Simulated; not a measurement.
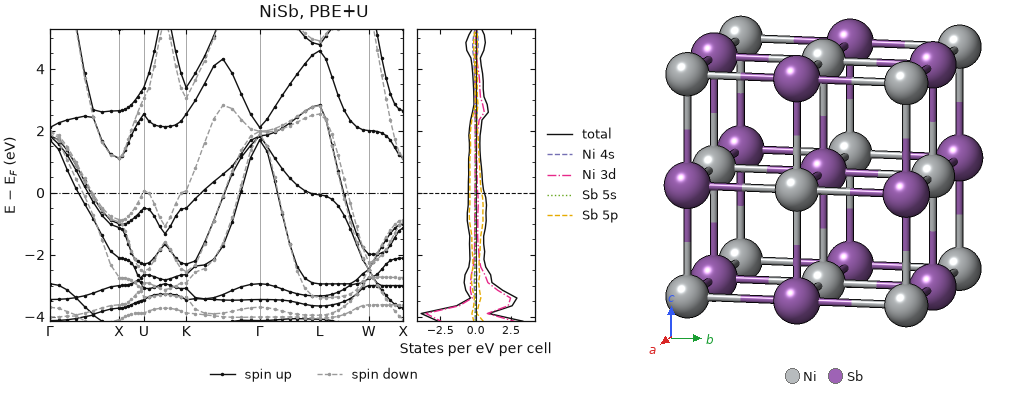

Write a caption that states what the plot shows.

Band structure and density of states of NiSb, space group Fm-3m (No. 225), 2 atoms in the cell, a structure borrowed from another compound, beside the structure. DFT with PBE, PAW plane waves, Ueff = 6.44 eV on Ni d, spin-polarised, 7×7×7 k mesh, 420 eV cutoff. Energies are counted from the Fermi level. The path runs straight from each named point to the next. The partial curves are projected on Löwdin-orthogonalised atomic shells. Spin-down states are drawn negative.

A metal: 3 spin-up and 3 spin-down bands cross the Fermi level along this path. Bands cross the Fermi level on Γ–X, X–U, U–K, K–Γ, Γ–L and L–W, and not on W–X. At Γ the nearest levels lie 2.94 eV below and 1.70 eV above the Fermi level. The density of states at the Fermi level is about 1.2 per eV and cell (mean within 0.25 eV), or 0.58 per atom.

The structure was built from a prototype or by substitution, so it need not be a known phase.

Run time: the run behind this (2 atoms in its input) took 79 s (wall time) on one thread (processor not recorded). Command: `dft run input.yaml --threads 1 --pin off --max-ram 2560MiB --backend cpu --events-out ev --progress --plain --runs-dir out`. The program was a development build.
